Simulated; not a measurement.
Geometry optimisation.

Program: an electronic-structure code.

```
crystal:
  lattice:
    - [1.9922496, 1.15022585, 7.2326263]
    - [-1.9922496, 1.15022585, 7.2326263]
    - [0.0, -2.30045169, 7.2326263]
  atoms:
    - { symbol: K, position: [0.5, 0.5, 0.5] }
    - { symbol: Lu, position: [0.0, 0.0, 0.0] }
    - { symbol: S, position: [0.2667, 0.2667, 0.2667] }
    - { symbol: S, position: [0.7333, 0.7333, 0.7333] }
basis:
  ecutwfc: 420
kpoints:
  mp_grid: { grid: [9, 9, 9] }
hamiltonian:
  xc: pbesol
scf:
  occupations: { method: gaussian, width: 0.02 }
output:
  forces: true
  stress: true
  eigenvalues: true
relax:
  adjacent_minimum: "off"
  f_tol: 0.005
  max_steps: 80
  cell: { stress_tol: 0.05 }
```

Run as:
```bash
dft run input.yaml --threads 8 --pin off --max-ram 14336MiB --backend cpu --events-out ev --progress --plain --runs-dir out
```

Question: How does the optimisation go?

Answer: The optimisation met its thresholds at geometry 5, counting the start as the first. The energy fell by about 7.5 meV/atom from the first step to the last. The largest force component goes from about 0.15 eV/Å at the start to 1.6 × 10⁻³ eV/Å at the end, with a peak of 0.28 eV/Å at step 2. The volume shrinks from 24.9 to 23.9 Å³ per atom (−4 %), overshooting to 23.6 at step 2.

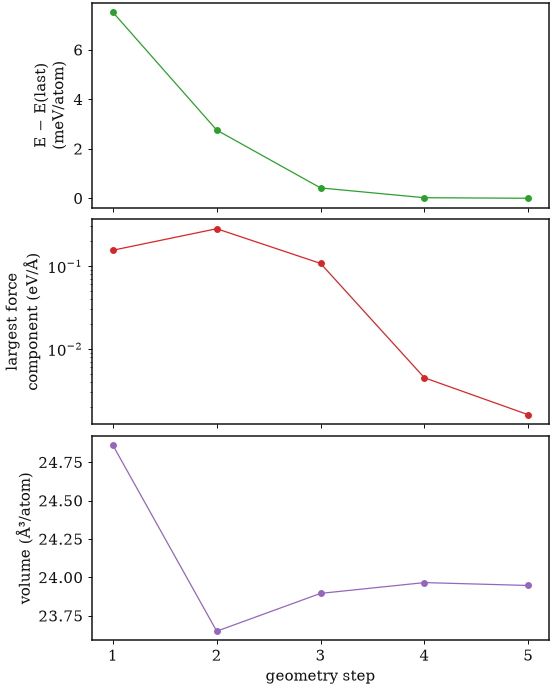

History of the run, step by step. Atoms and cell relax. A closing SCF on a freshly chosen basis isn't drawn.

Run time: the PBEsol cell relaxation behind this (4 atoms in its input) took 14 s on 8 threads of Intel Xeon Platinum 8259CL (Skylake/Cascade Lake). The host was shared, so the time is rough. The program was a development build.
